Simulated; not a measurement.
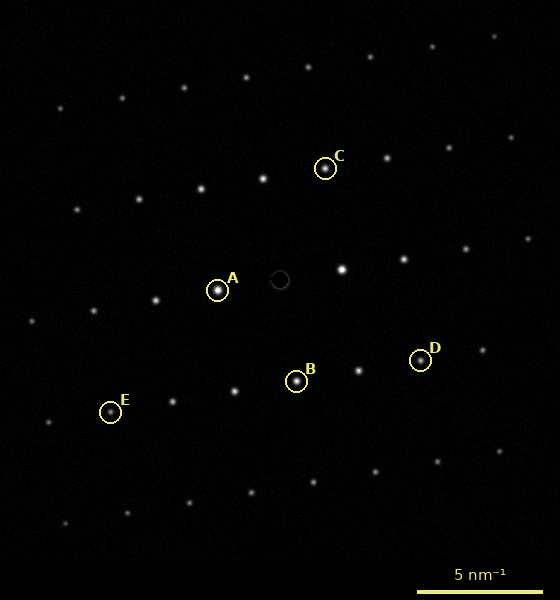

The pattern is a kinematic simulation for 200 kV electrons (no multiple scattering; isotropic B = 0.5 Å²). The zone axis points towards the electron source and the pattern is seen from the source side.

Crystal: K, space group P6_3/mmc (No. 194), a = 4.853 Å, c = 15.837 Å (hexagonal axes). Structure: the input geometry of an electronic-structure calculation (not necessarily at equilibrium); the starting structure was generated, so it need not be a known form of this composition.

Spot A is indexed 0 0 -4 and spot B -1 2 0.

Q: Give hkl for C, D, E.

A: C = −A − B = 1 -2 4 (d = 2.069 Å). D = −2A + B = -1 2 8 (d = 1.534 Å). E = 3A + B = -1 2 -12 (d = 1.159 Å).

Q: Find the zone axis.

A: The cross product of A and B is parallel to [210]; every spot obeys hu + kv + lw = 0.

Q: What are the spacings of A and B and the angle between them?

A: d(A) = 3.959 Å, d(B) = 2.427 Å, and the angle is 90.0°.

Timing: the run behind this (4 atoms in its input) took 3.4 s of wall time on 2 threads of Arm Neoverse V1. The host was shared, and the program was a development build.
